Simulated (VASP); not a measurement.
System: Ru.

```cif
data_structure
_symmetry_space_group_name_H-M 'P 1'
_symmetry_Int_Tables_number 1
_cell_length_a 5.2498
_cell_length_b 5.2498
_cell_length_c 5.2498
_cell_angle_alpha 90.000
_cell_angle_beta 90.000
_cell_angle_gamma 90.000
_cell_volume 144.69
loop_
_atom_site_label
_atom_site_type_symbol
_atom_site_fract_x
_atom_site_fract_y
_atom_site_fract_z
_atom_site_occupancy
Ru1 Ru 0.75000 0.25000 0.25000 1
Ru2 Ru 0.25000 0.75000 0.25000 1
Ru3 Ru 0.25000 0.25000 0.75000 1
Ru4 Ru 0.75000 0.75000 0.75000 1
Ru5 Ru 0.50000 0.00000 0.00000 1
Ru6 Ru 0.00000 0.50000 0.00000 1
Ru7 Ru 0.00000 0.00000 0.50000 1
Ru8 Ru 0.50000 0.50000 0.50000 1
```

Space group Fd-3m; a generated structure, not necessarily the stable one; changed on purpose from its base cell (volume × 0.88); computed pressure about 27 GPa in this cell.

Level of theory: Kohn-Sham DFT of a periodic cell, revPBE, VASP PAW PBE potentials, recommended (VASP).

### What can the converged valence pseudo-density and electron localisation function tell about the bonding?

Ru–Ru (2.27 Å): the density is about 0.88 e/Å³ at the midpoint; the ELF is about 0.40 at the midpoint.

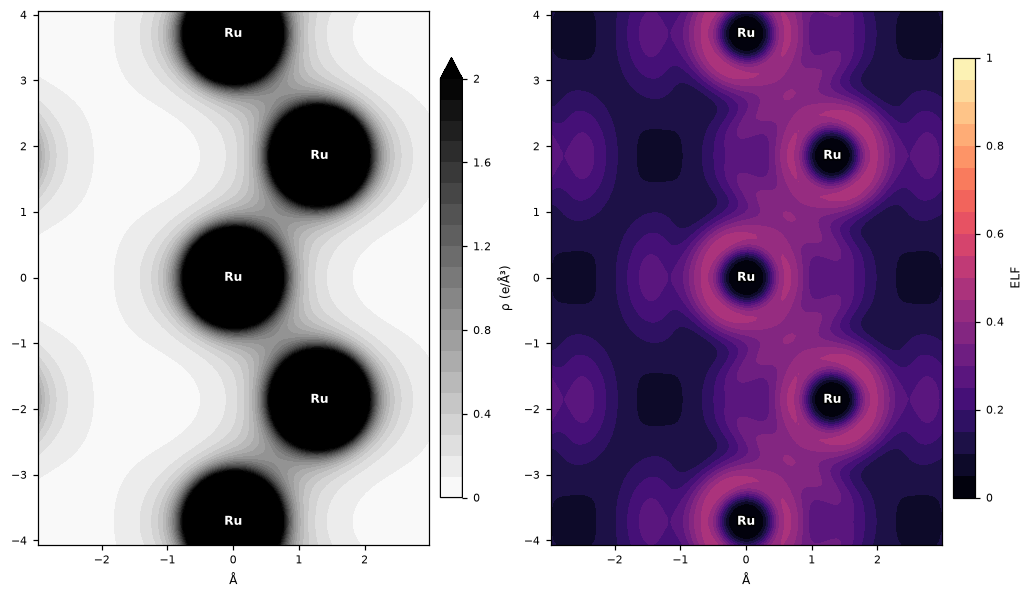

Computed valence pseudo-density and electron localisation function on the (011) plane of the conventional cell, in this order. 

In a PAW calculation such maps are meaningful between the atoms, not at the nuclei.

Time and hardware: the revPBE single point behind this (2 atoms in its input) took 58 s of wall time on one MPI rank of AMD EPYC 7R43 (Zen 3). Command: `mpirun -np 1 vasp_std > vasp.out`. The host was shared with other jobs, which can slow a run.
